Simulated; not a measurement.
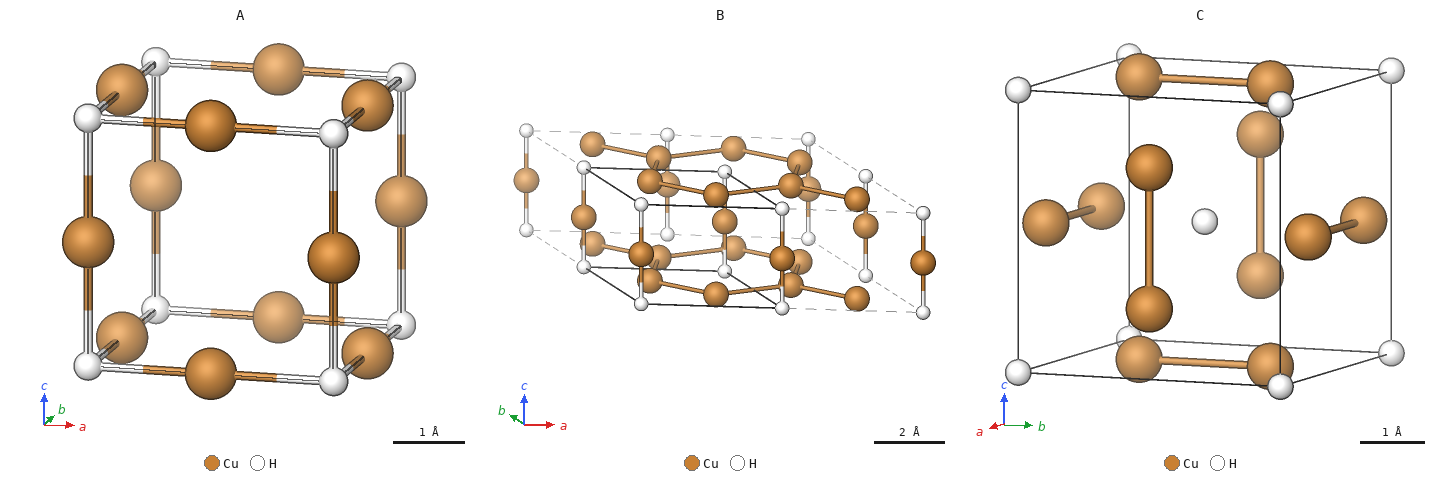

Three structures of Cu$_{3}$H, each relaxed to rest (conventional cells in solid outline, small ones repeated, each panel with its own scale). Method: DFT PBE, scalar-relativistic, plane waves, PAW, without spin polarisation.

Give the type and space group of each panel.

Answer. A: ReO₃ type, Pm-3m; B: 4 atoms a cell on a primitive hexagonal lattice, P6/mmm; C: Cr₃Si (A15) type, Pm-3n.

Rank them by energy, lowest first.

Answer. A, then B (+36 meV/atom) and C (+281 meV/atom), energies at zero smearing.

Collect the results in a table.

Answer.
| panel | structure | E − E(lowest) (meV/atom) | volume (Å³/atom) | gap (eV) |
| --- | --- | --- | --- | --- |
| A | Pm-3m | 0 | 11.7 | metal |
| B | P6/mmm | 36 | 10.8 | metal |
| C | Pm-3n | 281 | 11.1 | metal |

Some of these may be structure types tried for this composition rather than known phases, and the most stable form need not be among them. Gaps are taken on the k-mesh, the band path or extra points of each run.

Run times: 3 timed runs behind this (PBE cell relaxation; inputs of 4 to 8 atoms) took 37 to 58 s of wall time each, on one thread of Arm Neoverse V1 or Arm Neoverse V2. The hosts were shared, and the program was a development build.
